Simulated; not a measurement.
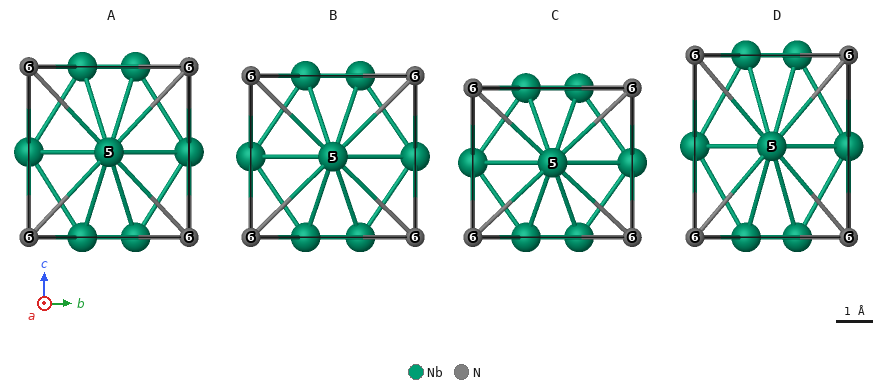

4 geometries from one relaxation of crystalline Nb5N (a generated structure, set up in P6/mmm) (coarse preliminary run), in shuffled order. The picture is a ball-and-stick view of the cell of the calculation, seen along the a axis.

Computed with an electronic-structure code, DFT PBE, scalar-relativistic, plane waves, PAW. (plane-wave cutoff 420 eV; k-point mesh 6 × 6 × 4; occupations gaussian; smearing width 0.1 eV; no spin polarisation; cell and atoms relaxed; force threshold 0.04 eV/Å; at most 70 steps)

> Put them in the order of the run, from the start to the converged end.

C, B, A, D. They are steps 0, 2, 4, 12, at +1.555 eV per cell of the calculation, +0.275 eV per cell of the calculation, +0.165 eV per cell of the calculation relative to the last. The energy falls by 1.555 eV per cell of the calculation in 9 accepted moves (12 points after the start). All forces vanish by symmetry, so only the cell relaxes. The pressure goes from 24.37 to −0.02 GPa. The line search rejected the trial step at point 6 of the run, counted from 0. The SCF was repeated twice at an unchanged geometry on a basis and grid sized afresh for the cell, which shifted the energy by 68.6 meV per cell of the calculation at most. No atom moves by more than 0.005 Å relative to the cell. The volume changes by +13.5 %, with a = b 5.235 → 5.049 Å (−3.5 %), c 4.253 → 5.188 Å (+22.0 %). Near-neighbour distances that change, for instance: Nb–Nb 2.609 → 2.975 Å, N–Nb 3.373 → 3.620 Å, N–Nb 3.023 → 2.915 Å, Nb–Nb 3.023 → 2.915 Å. Bond angles that change, for instance: Nb–Nb–Nb 109.2° → 121.3°, Nb–Nb–Nb 146.3° → 151.6°. The space group stays P6/mmm (No. 191). Cost: 74 s on 1 thread of Arm Neoverse V1, on a shared host, peak memory 0.4 GiB.
